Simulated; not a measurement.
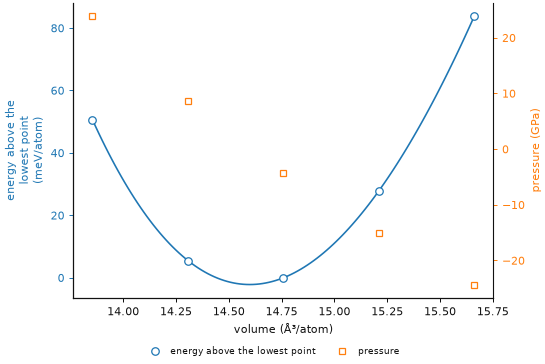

The plot gives the computed energy above the lowest point and pressure against volume for Re, space group Fm-3m (No. 225) (one of a set of cubic test structures, which need not be the stable phase).

Calculation (development build): equation of state of a cubic crystal from periodic Kohn-Sham density functional theory without spin, third-order Birch-Murnaghan fit to the free energies; pressure corrected for the finite basis. Level: HSE06.

| setting | value |
| --- | --- |
| structure type | fcc |
| atoms in cell | 1 |
| space group number | 225 |
| lattice centring | face-centred primitive |
| k mesh | 6×6×6 |
| occupation method | Fermi–Dirac |
| occupation width | 0.1 eV |
| wave cutoff | 560 eV |
| datasets | hand-made PAW |
| density tolerance | 1e-10 eV |
| bands | 19 |
| density cutoff ratio | 4 |
| search for lower states | default |
| exchange singularity | regularized |

Give the fitted equation-of-state parameters.

Answer. A third-order Birch–Murnaghan fit gives V0 = 14.60 Å³/atom, B0 = 405 GPa and B′ = 4.5.

Read off the course of the pressure.

Answer. It falls from 23.8 GPa at volume 13.85 Å³/atom to −24.3 GPa at 15.66 Å³/atom, and changes sign near 14.61 Å³/atom.

Caveats: coarse k-mesh, values are not converged in k; cubic model structure, not the ambient form.

The computed values:

| volume (Å³/atom) | energy above the lowest point (meV/atom) | pressure (GPa) |
| --- | --- | --- |
| 13.85 | 50.6 | 23.8 |
| 14.31 | 5.5 | 8.6 |
| 14.76 | 0.0 | −4.3 |
| 15.21 | 27.7 | −15.1 |
| 15.66 | 83.7 | −24.3 |
